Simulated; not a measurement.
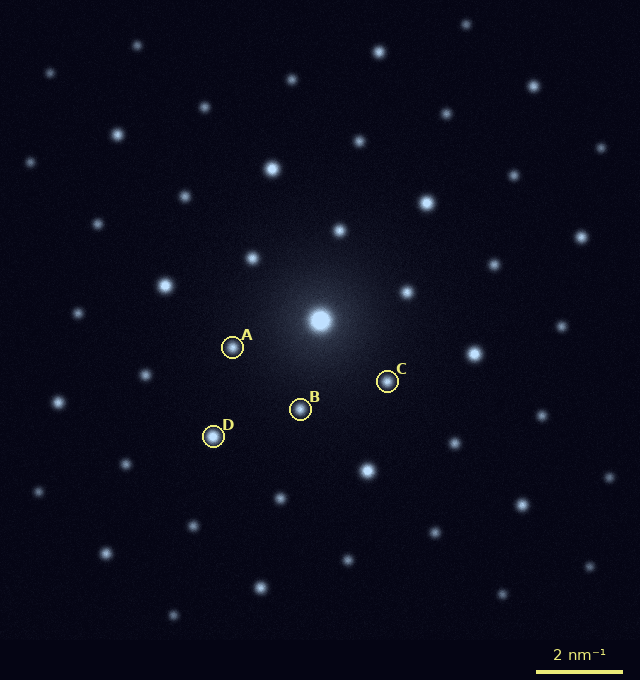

Simulated selected-area electron diffraction pattern (120 kV, kinematic approximation, thin crystal, B = 0.5 Å² for all atoms). The zone axis points towards the electron source and the pattern is seen from the source side.

SmMg2, space group P6/mmm (No. 191), a = 5.37 Å, c = 3.26 Å (hexagonal axes). Structure: coordinates from a relaxation at fixed volume with DFT PBEsol, scalar-relativistic, plane waves, PAW; the starting structure was generated, so it need not be a known form of this composition.

Spot A is indexed -1 0 0 and spot B 0 -1 0.

**Give hkl for C, D.**

C = −A + B = 1 -1 0 (d = 4.652 Å). D = A + B = -1 -1 0 (d = 2.686 Å).

**Which zone axis is this?**

The cross product of A and B is parallel to [001]; every spot obeys hu + kv + lw = 0.

**What are the spacings of A and B and the angle between them?**

d(A) = 4.652 Å, d(B) = 4.652 Å, and the angle is 60.0°.

Time and hardware: the PBEsol fixed-volume relaxation behind this (3 atoms in its input) took 32 s on 4 threads of Arm Neoverse N1, with a peak memory of 0.52 GiB. The host was shared with other jobs. The program was a development build.
